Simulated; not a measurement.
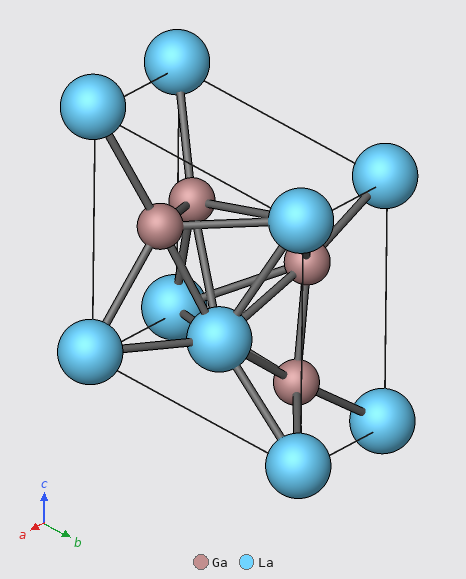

The image is a ball-and-stick drawing of a crystal, viewed slightly off an axis. Lines trace the edges of the cell (the run's own, in a reduced setting).

```yaml
crystal:
  lattice:
    - [-0.09537, -3.84650, 3.97314]
    - [-4.08682, 3.85489, 0.10376]
    - [0.00398, -3.95467, -4.08131]
  atoms:
    - { symbol: Ga, position: [0.36914, 0.72418, 0.11844] }
    - { symbol: Ga, position: [0.39710, 0.78054, 0.64051] }
    - { symbol: Ga, position: [0.86386, 0.26255, 0.63068] }
    - { symbol: Ga, position: [0.35064, 0.20827, 0.61627] }
    - { symbol: La, position: [0.99994, 0.98934, 0.01576] }
    - { symbol: La, position: [0.76561, 0.51159, 0.26695] }
```

Setup: unnamed code, DFT, PAW plane waves, PBE; a 420 eV plane-wave basis, k-points about 0.35 Å⁻¹ apart, Fermi-Dirac smearing of 0.015 eV, no spin polarisation.

What net charge does each kind of atom have (Bader)?

Answer. La +1.04 e; Ga -0.57 to -0.45 e.

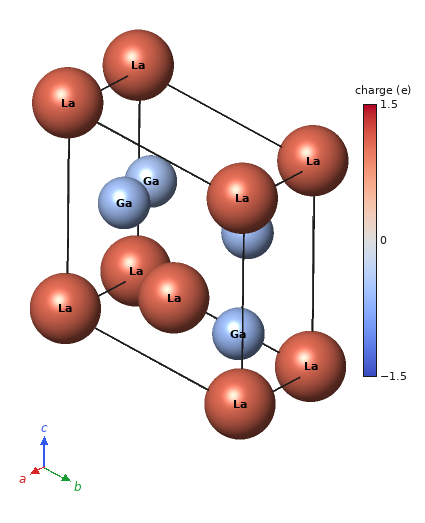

The atoms coloured by those charges.

About the cell: it is a generated cell, made by substituting some atoms of a known structure, with the atoms shaken, and it is unrelaxed. A calculation with the program used it as input.

At this level of theory the cell isn't at rest (force components up to 0.7 eV/Å), so its distances can differ from those at equilibrium, the more so the softer the solid.

Time and hardware: the run behind this (6 atoms in its input) took 24 s of wall time on 2 threads (processor not recorded). The program was a development build.
